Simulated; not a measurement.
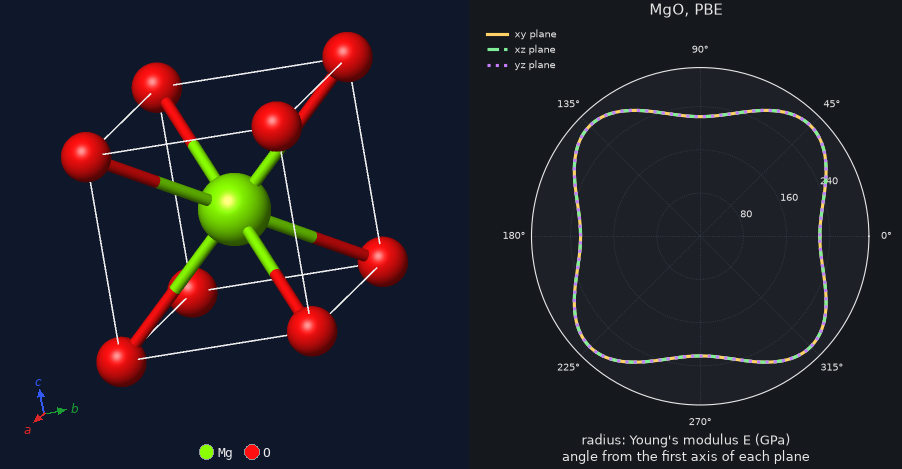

Plotted: Young's modulus as a function of direction in the xy, xz and yz planes for MgO, space group Fm-3m (No. 225) (cell built by us, not taken from a database). The cell is drawn beside the plot.

Starting cell:
```yaml
crystal:
  lattice:
    - [0.00000, 2.12690, 2.12690]
    - [2.12690, 0.00000, 2.12690]
    - [2.12690, 2.12690, 0.00000]
  atoms:
    - { symbol: Mg, position: [0.50000, 0.50000, 0.50000] }
    - { symbol: O, position: [0.00000, 0.00000, 0.00000] }
```

Calculation: elastic stress-strain coefficients at zero temperature from small strains of the given cell, Voigt order xx yy zz yz xz xy, Cartesian axes of the cell vectors; plane waves with PAW datasets, Γ-centred k mesh. Level: PBE, no spin polarisation.

wave cutoff 420 eV; k mesh 12×12×12; occupations fixed; ions relaxed; strain amplitude 0.002.

Between which limits does E lie over all directions?

Over all directions E runs from 222 to 322 GPa, a ratio of 1.45.

What is E along the Cartesian axes and along their diagonal?

E is 222 GPa along x, y and z alike, and 322 GPa along the body diagonal x + y + z.

Timing: the PBE elastic-constant run behind this (2 atoms in its input) took 14 s of wall time on one thread of Arm Neoverse V1, with a peak memory of 0.34 GiB. The command was `dft run input.yaml --threads 1 --pin off --max-ram 2560MiB --backend cpu --events-out ev --progress --plain --runs-dir out`. The host was shared with other jobs. The program was a development build.
